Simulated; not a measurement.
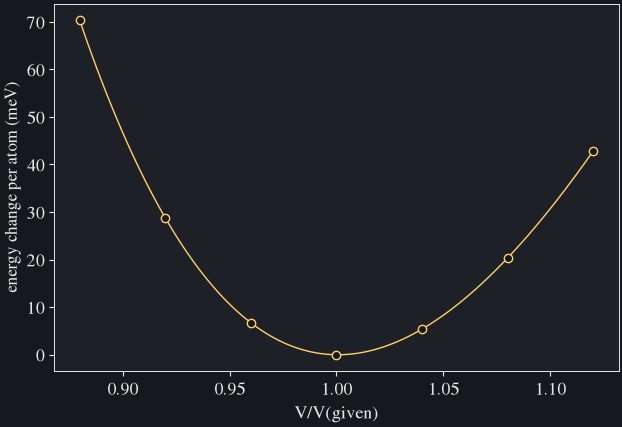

Plotted: energy change per atom against V/V(given).

Method: plane-wave DFT, scalar-relativistic PAW made under PBE with cores redone for the functional, no dispersion; the given relaxed cell is scaled uniformly, energy at zero smearing counts from the unscaled cell, pressure at the given Fermi-Dirac smearing is positive in compression. Level: revPBE, no spin polarisation.

**For which of these solids was it computed?**
A. Ca, Pm-3m (No. 221), 46.3 Å³/atom
B. Sn, P6_3/mmc (No. 194), 28.3 Å³/atom
C. Li, P6/mmm (No. 191), 21.2 Å³/atom

B, Sn: energy change per atom from 0.00 meV to 70.32 meV, V0 28.34 Å³/atom, B0 42.5 GPa. The others give: Ca, energy change per atom from 0.00 meV to 21.99 meV, V0 45.42 Å³/atom, B0 9.68 GPa; Li, energy change per atom from 0.00 meV to 14.49 meV, V0 21.16 Å³/atom, B0 12.9 GPa.

Timing: 21 timed runs behind this (revPBE equation of state) needed 0.56 to 1.5 s of wall time each (median 0.93 s), on 2 threads of Arm Neoverse V2 or Intel Xeon 6975P-C (Granite Rapids), where recorded. Some hosts were shared, and the program was a development build.
